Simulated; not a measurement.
Geometry relaxation of La₃Tl

System: La₃Tl (Pm-3m, 4 atoms in the cell).
Method: DFT PBE, scalar-relativistic, plane waves, PAW, no spin polarisation.

The structure was built on a prototype by a generator; it need not be a known phase.

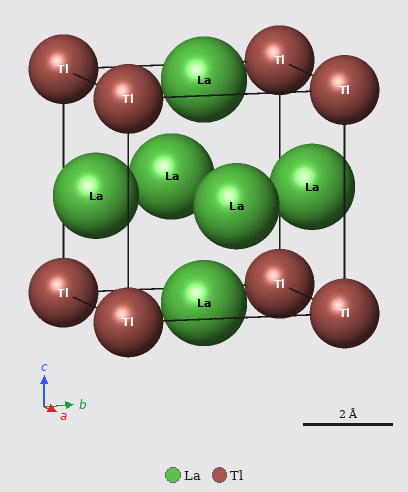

*The input geometry (spheres-only view of the cell of the calculation, seen slightly off an axis). An atom can appear more than once, as a periodic image.*

Key numbers:

```tsv
quantity	value
outcome	converged
space group (tolerance 0.01 Å)	Pm-3m (221)
electrons treated	46
free energy	−30195.4014 eV
Fermi energy	11.721 eV
gap on the k-point mesh	none (metallic)
pressure	0.03 GPa
final volume	130.85 Å³
largest force (length of the vector) at the end	under 0.001 eV/Å
final cell	a = 5.077 Å, b = 5.077 Å, c = 5.077 Å, α = 90.00°, β = 90.00°, γ = 90.00°
hardware	8 threads of Arm Neoverse V1, 24 GiB of memory available, shared host
wall time	2.1 s (CPU time 14 s)
peak memory	0.62 GiB
```

Spin–orbit coupling is left out, which matters for Tl.

Input file:
```yaml
crystal:
  lattice:
    - [5.07681316, 0.0, 0.0]
    - [0.0, 5.07681316, 0.0]
    - [0.0, 0.0, 5.07681316]
  atoms:
    - { symbol: La, position: [0.0, 0.5, 0.5] }
    - { symbol: La, position: [0.5, 0.5, 0.0] }
    - { symbol: La, position: [0.5, 0.0, 0.5] }
    - { symbol: Tl, position: [0.0, 0.0, 0.0] }
basis:
  ecutwfc: 420
kpoints:
  mp_grid: { grid: [6, 6, 6] }
hamiltonian:
  xc: pbe
scf:
  occupations: { method: gaussian, width: 0.05 }
output:
  forces: true
  stress: true
  eigenvalues: true
  write_density: true
  write_potential: true
  elf: true
  volumetric_format: npy
relax:
  adjacent_minimum: "off"
  f_tol: 0.005
  max_steps: 80
  cell: { stress_tol: 0.05 }
```

Run as:
```bash
dft run input.yaml --threads 8 --pin off --max-ram 14336MiB --backend cpu --events-out ev --progress --plain --runs-dir out
```

What the program printed:
```
Engine: dft, aarch64-unknown-linux-gnu
Pseudopotentials: kind: paw
Pseudopotential: La, paw, valence charge 11, recommended cutoff 420 eV (normal), La.paw
Pseudopotential: Tl, paw, valence charge 13, recommended cutoff 420 eV (normal), Tl.paw
Functional definition: PBE
  parameter kappa = 0.804
  parameter beta = 0.06672455060314922
  exchange = pbe_x(kappa = kappa, mu = beta*pi^2/3)
  correlation = pbe_c(beta = beta)
Crystal: 4 atoms, lattice volume = 130.850 Å³
Basis set: ecut = 420 eV, 2517 PW (Γ), exchange–correlation on 72×72×72 points (8 copies of the dense FFT grid, shifted against one another)
Bands: 28, of which v1, the nominal top of the filled ones, is band 23 counted from 1 (22 counted from 0)
Symmetry: 48 space group operations
Space group: Pm-3m (ITA 221), of the structure as read, at distance tolerance 5.1e-5 Å
k-points: 20 of 216
Non-local potential: La, projectors of the file, l = 0: 3, l = 1: 2, l = 2: 2, l = 3: 3
Non-local potential: Tl, projectors of the file, l = 0: 2, l = 1: 2, l = 2: 2, l = 3: 1
PAW form: soft (Blöchl's): semilocal exchange-correlation on the pseudo side does not see the compensation charge
PAW one-centre angular grid: La, 590 points (default); XC on 64 Gauss nodes
PAW one-centre angular grid: Tl, 590 points (default); XC on 64 Gauss nodes
Initial density: superposition of atomic densities (neutral atoms: chi_scale 0, normalization atom), corrected by the library's trained network
Initial wavefunctions: pseudopotential atomic-orbital guess
Functional: x = pbe(κ = 0.804, μ = 0.2195149727645171), c = pbe(β = 0.06672455060314922)
SCF iter   1: F=—  HF=-30195.418371 eV  |F-HF|=—  |Δ(HF+E_count)|=         —  Δρ=4.23e-3  dr2=6.51e-2  ethr=1.77e-3  ⟨swp⟩=5.2  Hψ=2511  notcnv=0
preconditioner: auto → Resta (q_TF=auto, 2.292 Å⁻¹)  ε∞=4.2  [insulator: Δε(μ)=0.076 eV  Ē_g=11.496 eV  σ=0.050 eV  W_gap=0.61  n_scr=26 (ndim 8)  ℏωp=20.5 eV  f_vac=0.000  D(μ)=3.89/eV (n_scr^D=26)  ε∞_Penn≈4.2]
SCF iter   2: F=—  HF=-30195.404006 eV  |F-HF|=—  |Δ(HF+E_count)|=   1.44e-2  Δρ=2.25e-3  dr2=1.48e-2  ethr=1.42e-4  ⟨swp⟩=2.4  Hψ=902  notcnv=0  defer=3
preconditioner: auto → Kerker (q_TF=auto, 2.292 Å⁻¹)  [metal: Δε(μ)=0.051 eV  Ē_g=11.517 eV  σ=0.050 eV  W_gap=0.47  n_scr=26 (ndim 8)  ℏωp=20.5 eV  f_vac=0.000  D(μ)=5.31/eV (n_scr^D=32)]
SCF iter   3: F=—  HF=-30195.401496 eV  |F-HF|=—  |Δ(HF+E_count)|=   2.51e-3  Δρ=6.16e-4  dr2=1.03e-3  ethr=3.22e-5  ⟨swp⟩=2.3  Hψ=916  notcnv=0  defer=3
SCF iter   4: F=—  HF=-30195.401345 eV  |F-HF|=—  |Δ(HF+E_count)|=   1.51e-4  Δρ=2.06e-4  dr2=1.08e-4  ethr=2.23e-6  ⟨swp⟩=2.0  Hψ=898  notcnv=0  defer=3
SCF iter   5: F=—  HF=-30195.401333 eV  |F-HF|=—  |Δ(HF+E_count)|=   1.19e-5  Δρ=4.03e-5  dr2=1.81e-6  ethr=2.35e-7  ⟨swp⟩=2.2  Hψ=778  notcnv=0  defer=3
SCF iter   6: F=—  HF=-30195.401414 eV  |F-HF|=—  |Δ(HF+E_count)|=   8.08e-5  Δρ=1.04e-5  dr2=3.78e-7  ethr=3.93e-9  ⟨swp⟩=2.4  Hψ=997  notcnv=0  defer=4
SCF iter   7: F=-30195.401414 eV  HF=-30195.401414 eV  |F-HF|=2.32e-9  |Δ(HF+E_count)|=   7.59e-8  Δρ=1.67e-6  dr2=6.37e-9  ethr=2.17e-10  ⟨swp⟩=13.1  Hψ=4469  notcnv=0
SCF 1 converged in 7 iterations: F = -30195.401414 eV  dr2 = 6.37e-9
  greatest PAW one-centre occupation: 0.973 electrons in one spin orbital (limit 2), on the La atom at site 2 (counted from 0), in its partial waves of l = 0
relax step   1: F+E_penalty+E_count = -30195.40141414 eV  Δ(F+E_penalty+E_count) = +0.000e0 eV  max|allowed force component| = 6.363e-29 eV/Å  Δτ_max = 0.0000 Å  P = +0.031 GPa  Ω = 130.850 Å³  (7 SCF iters, dr2 threshold 1.00e-7 eV, accepted)
Initial density: handed on by an earlier stage of this run
Initial wavefunctions: pseudopotential atomic-orbital guess (no wavefunctions were taken with the density)
iter 1 solved again at ethr=1.82e-7 eV; its pass at ethr=3.10e-3 eV (dr2=8.35e-5 eV) is discarded
SCF iter   1: F=—  HF=-30195.401334 eV  |F-HF|=—  |Δ(HF+E_count)|=         —  Δρ=2.30e-6  dr2=1.42e-8  ethr=1.82e-7  ⟨swp⟩=3.5  Hψ=4202  notcnv=0
eigensolver tolerance schedule: the retry pair's looser diagonalisation over-reported the residual by 5871.42 of it (diagonalisation noise at 0.52 of the residual, at the tolerance the schedule requests for it); recorded, not acted on — ethr = c·dr2/N_el stays at c = 1.0e-1
preconditioner: auto → Kerker (q_TF=auto, 2.292 Å⁻¹)  [metal: Δε(μ)=0.038 eV  Ē_g=11.476 eV  σ=0.050 eV  W_gap=0.36  n_scr=26 (ndim 8)  ℏωp=20.5 eV  f_vac=0.000  D(μ)=6.66/eV (n_scr^D=80)]
SCF iter   2: F=—  HF=-30195.401414 eV  |F-HF|=—  |Δ(HF+E_count)|=   8.03e-5  Δρ=1.04e-6  dr2=1.95e-9  ethr=3.09e-11  ⟨swp⟩=3.2  Hψ=1500  notcnv=0
SCF iter   3: F=—  HF=-30195.401414 eV  |F-HF|=—  |Δ(HF+E_count)|=  1.09e-10  Δρ=5.01e-7  dr2=5.85e-10  ethr=4.24e-12  ⟨swp⟩=1.5  Hψ=570  notcnv=0
SCF iter   4: F=—  HF=-30195.401414 eV  |F-HF|=—  |Δ(HF+E_count)|=  4.73e-11  Δρ=1.70e-7  dr2=4.35e-11  ethr=1.27e-12  ⟨swp⟩=2.2  Hψ=710  notcnv=0
SCF iter   5: F=-30195.401414 eV  HF=-30195.401414 eV  |F-HF|=1.82e-11  |Δ(HF+E_count)|=    0.00e0  Δρ=4.05e-8  dr2=2.86e-12  ethr=1.00e-12  ⟨swp⟩=8.1  Hψ=3125  notcnv=0
SCF 2 converged in 5 iterations: F = -30195.401414 eV  dr2 = 2.86e-12
relax step   2: F+E_penalty+E_count = -30195.40141414 eV  Δ(F+E_penalty+E_count) = -1.590e-9 eV  max|allowed force component| = 5.154e-29 eV/Å  Δτ_max = 0.0000 Å  P = +0.031 GPa  Ω = 130.850 Å³  stress off target by 3.14e-2 GPa  SCF on the basis re-selected at this cell (its energy is not comparable with the rows above)  (5 SCF iters)
```

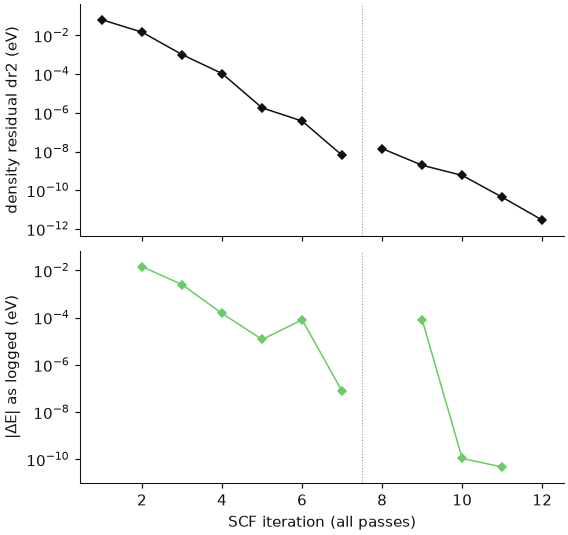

*Convergence of the self-consistent field: density residual dr2 and size of the energy change against the SCF iteration. The dotted lines part the SCF passes of the relaxation: geometry steps, rejected trials and re-solves on a re-selected basis.*

The passes take 7 and 5 iterations.

```
basis re-selected at this cell: Δ(F+E_penalty+E_count) = -1.590e-9 eV, ΔP = -0.000 GPa vs the last step (what re-selecting the basis moved, of the pressure what is left beyond the Pulay correction that the steps carried, after the strain that the cell walked since its last selection, with what the two solves' SCF thresholds leave and, on support functions, any second-order correction that the steps lacked; it is no measure of the basis error at this ecutwfc). This SCF's stress stands 3.14e-2 GPa from its target on what of the cell is left free (relax.cell.stress_tol is 5.00e-2 GPa) and its largest allowed force component is 5.15e-29 eV/Å (relax.f_tol is 5.00e-3 eV/Å): within both
SCF converged after 5 iterations
Free energy (F): -30195.401414 eV
Harris-Foulkes:  -30195.401414 eV  (|F-HF|=1.82e-11)
Internal energy: -30195.393091 eV  (E = F + TS)
E sigma→0 (E₀):  -30195.397252 eV
Entropy (-TS):   -0.008324 eV (-2.081 meV/atom)
Fermi energy:    11.721300 eV
--- Per-component energies (eV) ---
  E_band       = -83.809839
  E_kinetic    = 916.445602
  E_local      = -1849.406053  (includes V_loc(G=0)·N_el)
  E_nonlocal   = 600.220186
  E_hartree    = 649.939701
  E_xc         = -649.190488
  E_vxc        = -586.023748  (∫ρ·V_xc dr)
  E_paw        = -26414.172378  (= ΣΔE_a)
  E_vpaw       = -464.925254  (= ΣTr[D̂ρ^β])
  E_aug_tail   = 0.000033  (compensation charges beyond the density's cutoff)
  E_ewald      = -3449.229694
  E_smearing   = -0.008324  (= −TS)
  E_closure    = 0.000000  (closes the sum)
  Σ components = -30195.401414   (vs F -30195.401414, Δ=0.00e0)
--- Forces (eV/Å), atoms counted from 1 ---
  atom   1  La     0.00000000    -0.00000000    -0.00000000
  atom   2  La     0.00000000    -0.00000000     0.00000000
  atom   3  La    -0.00000000    -0.00000000    -0.00000000
  atom   4  Tl    -0.00000000     0.00000000    -0.00000000
  max |Σ_I F_I| component: 5.26e-29 eV/Å
--- Stress (GPa, compression-positive) ---
        0.031357       0.000000      -0.000000
        0.000000       0.031357       0.000000
        0.000000       0.000000       0.031357
  P = ⅓ Tr σ = 0.0314 GPa (0.314 kbar)
--- Band table (eV; the first three rows and the last of 20) ---
  k-point 0: bands = ["-21.1445", "-20.8301", "-20.8301", "-5.3854", "-5.3854", "-5.3854", "-4.5483", "-4.5483", "-4.5483", "-4.1024", "-4.1024", "-4.1024", "0.7437", "0.7437", "0.7437", "0.7523", "0.7523", "4.9108", "9.1089", "10.9385", "10.9385", "10.9385", "10.9682", "10.9682", "12.5426", "12.5426", "12.5426", "13.1083"]
  k-point 1: bands = ["-21.1263", "-20.8491", "-20.8298", "-5.3414", "-5.3414", "-5.3193", "-4.5714", "-4.5714", "-4.5630", "-4.2125", "-4.1393", "-4.1393", "0.7443", "0.7575", "0.7575", "0.7606", "0.7633", "5.0901", "9.3652", "10.6211", "10.9864", "11.0075", "11.0075", "11.2208", "12.3276", "12.4700", "12.4700", "13.0520"]
  k-point 2: bands = ["-21.0792", "-20.8978", "-20.8291", "-5.2335", "-5.2335", "-5.1286", "-4.6419", "-4.6419", "-4.5920", "-4.4887", "-4.2083", "-4.2083", "0.7456", "0.7772", "0.7849", "0.7851", "0.7851", "5.5091", "9.6537", "10.0891", "11.0399", "11.0399", "11.0946", "11.8828", "12.5782", "12.6028", "12.6028", "12.9157"]
  k-point 19: bands = ["-20.9328", "-20.9328", "-20.9328", "-5.8409", "-5.2859", "-5.2859", "-5.2859", "-4.1420", "-4.1420", "-4.1100", "-4.1100", "-4.1100", "0.7465", "0.7465", "0.7465", "0.7961", "0.7961", "5.3019", "10.6835", "10.6835", "10.6835", "12.0055", "12.0055", "12.0055", "12.9335", "13.0892", "13.0892", "13.0892"]
--- Relaxed structure (1 steps of the walk, 1 accepted, 1 SCFs on fresh bases) ---
  F+E_penalty+E_count = -30195.40141414 eV   max|allowed force component| = 5.154e-29 eV/Å   (the final SCF, on the basis selected at the relaxed cell)
  cell:  # Å, volume = 130.8499 Å³
    - [5.07681316, 0.0, 0.0]
    - [0.0, 5.07681316, 0.0]
    - [0.0, 0.0, 5.07681316]
  atoms:
    - { symbol: La, position: [0.0, 0.49999999999999994, 0.49999999999999994] }
    - { symbol: La, position: [0.49999999999999994, 0.49999999999999994, 0.0] }
    - { symbol: La, position: [0.49999999999999994, 0.0, 0.49999999999999994] }
    - { symbol: Tl, position: [0.0, 0.0, 0.0] }
```

Trajectory as extended XYZ (Å, eV, eV/Å), 2 frames, from step=1 to step=2:
```
4
Lattice="5.0768 0.0000 0.0000 0.0000 5.0768 0.0000 0.0000 0.0000 5.0768" Properties=species:S:1:pos:R:3:forces:R:3 step=1 energy=-30195.40141 pressure_GPa=0.03
La    0.0000    2.5384    2.5384    0.0000   0.0000   0.0000
La    2.5384    2.5384    0.0000    0.0000   0.0000   0.0000
La    2.5384    0.0000    2.5384    0.0000   0.0000   0.0000
Tl    0.0000    0.0000    0.0000    0.0000   0.0000   0.0000
4
Lattice="5.0768 0.0000 0.0000 0.0000 5.0768 0.0000 0.0000 0.0000 5.0768" Properties=species:S:1:pos:R:3:forces:R:3 step=2 energy=-30195.40141 pressure_GPa=0.03
La    0.0000    2.5384    2.5384    0.0000   0.0000   0.0000
La    2.5384    2.5384    0.0000    0.0000   0.0000   0.0000
La    2.5384    0.0000    2.5384    0.0000   0.0000   0.0000
Tl    0.0000    0.0000    0.0000    0.0000   0.0000   0.0000
```

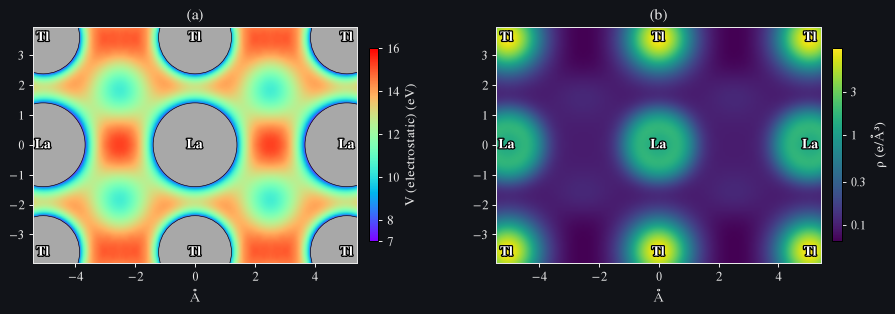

*(a) electrostatic potential energy of an electron; (b) valence pseudo-density on the (101) plane of the conventional cell. Grey discs, where drawn, cover atomic cores.*

La–Tl (3.59 Å): the density is about 0.12 e/Å³ at the midpoint. Away from the nuclei the density in this plane falls to 0.07 e/Å³ at its lowest. Outside the cores the potential energy rises away from the atoms and is highest about 2.5 Å from the nearest atoms; outside the discs it spans about 7 eV, and its zero is arbitrary. The plotted fields are those of the smooth pseudo-waves, so they aren't physical inside the PAW spheres.

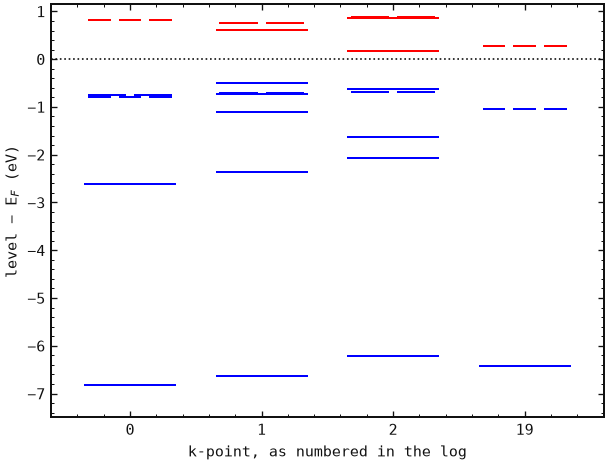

*Kohn–Sham levels near the Fermi level (dotted) at the few k-points that the log prints; levels within 0.02 eV of each other stand side by side.*

The system is metallic on the full mesh.
